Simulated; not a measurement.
Rh (Cmcm, No. 63): the end point of a relaxation with DFT, revPBE, plane waves (420 eV) with PAW, scalar-relativistic; the starting structure was generated, so it need not be a known form of this composition.

```
Rh
1.0
     2.70025    0.00000    0.00000
     0.00000    8.17733    0.00000
     0.00000    0.00000    2.72477
Rh
4
Direct
  0.00000 0.63521 0.25000
  0.50000 0.86479 0.75000
  0.50000 0.13521 0.25000
  0.00000 0.36479 0.75000
```

What will an integrated-DPC-like image along [201] show? Simulated as the projected potential of neutral atoms (B = 0.3 Å²) blurred by a 0.65 Å probe, the thin-sample limit of integrated differential phase contrast. Shot noise was added.

Answer. The columns repeat on a centred rectangular net of 1.22 × 8.18 Å (plane group c2mm). All columns are alike (Rh). The shortest distance between visible columns is 1.22 Å in projection. Along the beam the structure repeats every 6.05 Å (by the cell; the image doesn't show it).

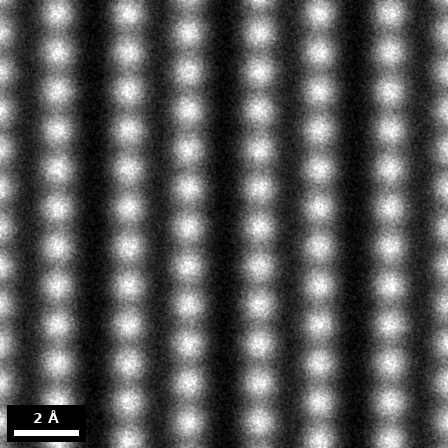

The simulated image.

Run time: the revPBE relaxation behind this (2 atoms in its input) took 3 min of wall time on 2 threads (processor not recorded). The program was a development build.
